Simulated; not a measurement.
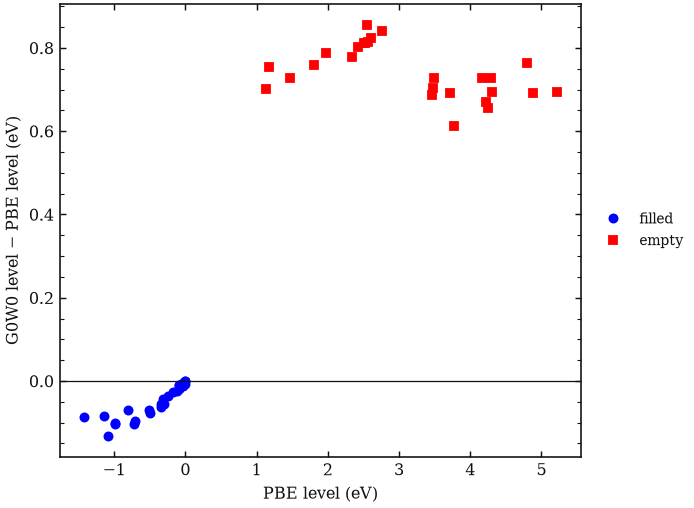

Change of each level from PBE to G0W0 against its PBE energy, both sets counted from their own valence top.

System: NaInSe2, space group R-3m, 4 atoms in the primitive cell, relaxed with r2SCAN; a = 3.998 Å, c = 20.882 Å (hexagonal axes). Starting point: PBE, built-in PAW set, no spin polarisation, no spin-orbit coupling, 4×4×4 k mesh, 420 eV cutoff, fixed occupations. Many-body step: G0W0 with empty bands 156, screening cutoff 80 eV and frequency treatment contour deformation.

**By how much does the gap open?**

Over the k points that were corrected, the smallest gap goes from 1.14 eV in PBE (Z to F) to 1.84 eV in G0W0 (Z to F), a change of +0.70 eV (+62 %).

**Is the correction a rigid shift of the empty levels?**

Counted from the valence top, the lowest empty level moves by +0.75 eV at Γ, +0.70 eV at F and +0.85 eV at Z; over the 13 points that were corrected the shifts run from +0.70 to +0.85 eV: a spread of 0.15 eV on a mean of 0.79 eV, so one scissor shift describes this level only roughly. The top filled level also moves against the valence top, by −0.10 eV at (0.25, −0.50, −0.25).

**What are the quasiparticle weights at the band edges?**

The quasiparticle weight (renormalisation factor) lies between 0.73 and 0.79 for the top filled and first empty levels.

```
k point  PBE direct gap (eV)  G0W0 direct gap (eV)
      Γ                 1.26                  2.03
      F                 1.31                  2.03
      Z                 2.55                  3.40
```

The k mesh is coarse (spacing up to 0.46 Å⁻¹), so the values aren't converged. The filled d shell of In makes such GW gaps lie low. Spin-orbit coupling is left out, which matters for In and Se. The cell was built by a generator and needn't be a form met in nature. Bands, cutoffs and mesh are finite, so these values aren't at the basis limit.

Cost: the run behind this (4 atoms in its input) took 2.5 min of wall time on 2 threads of Arm Neoverse V1, with a peak memory of 0.51 GiB. Launch command: `dft run input.yaml --threads 2 --pin off --max-ram 3686MiB --backend cpu --events-out ev --progress --plain --runs-dir out`. The host was shared with other jobs. The program was a development build.
